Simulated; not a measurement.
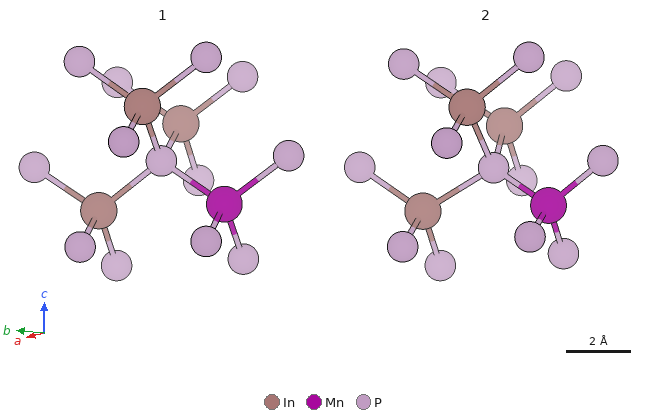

Two geometries of a defect cell of composition In31MnP32 (cell charge +2), drawn at one scale. One is the start of a relaxation, the other its converged end. Style: ball-and-stick. Shown: the atoms within 4.2 Å of the atom that moves most (axes of the cell of the calculation (origin shifted)), from a free direction.

Method: DFT, PBEsol, PAW, plane waves. Settings: plane-wave cutoff 420 eV; k-point mesh 1 × 1 × 1; mesh shifted by (0.25, 0.25, 0.25); collinear spin; atoms relaxed in a fixed cell; force threshold 0.03 eV/Å; at most 80 steps.

Q: Which geometry has the lower energy?

A: Structure 2 is the relaxed one. The atoms of the start lie slightly off their symmetric places, so part of the fall in energy undoes that. After 8 geometry steps the energy has fallen by 1.001 eV per cell of the calculation. Largest force component: 0.84 eV/Å at the start, 0.0068 eV/Å at the end. A P atom moves most: 0.38 Å along [−1 −1 −1]. By element the largest moves are P 0.38 Å, In 0.09 Å, Mn 0.06 Å. The cell doesn't change. Among the contacts that change: Mn–P 2.553 → 2.220 Å, Mn–P 2.568 → 2.248 Å, Mn–P 2.524 → 2.248 Å, In–P 2.531 → 2.662 Å. Bond angles that change, for instance: In–P–In 109.9° → 102.5°, In–P–Mn 108.8° → 115.8°, P–In–P 108.7° → 115.5°. The run took 17 s on 1 × NVIDIA GB200 with 8 threads of Arm Neoverse-V2, peak memory 2.2 GiB.

Limits of the set-up: the cell is charged, on a uniform background, and energies carry no finite-size correction.
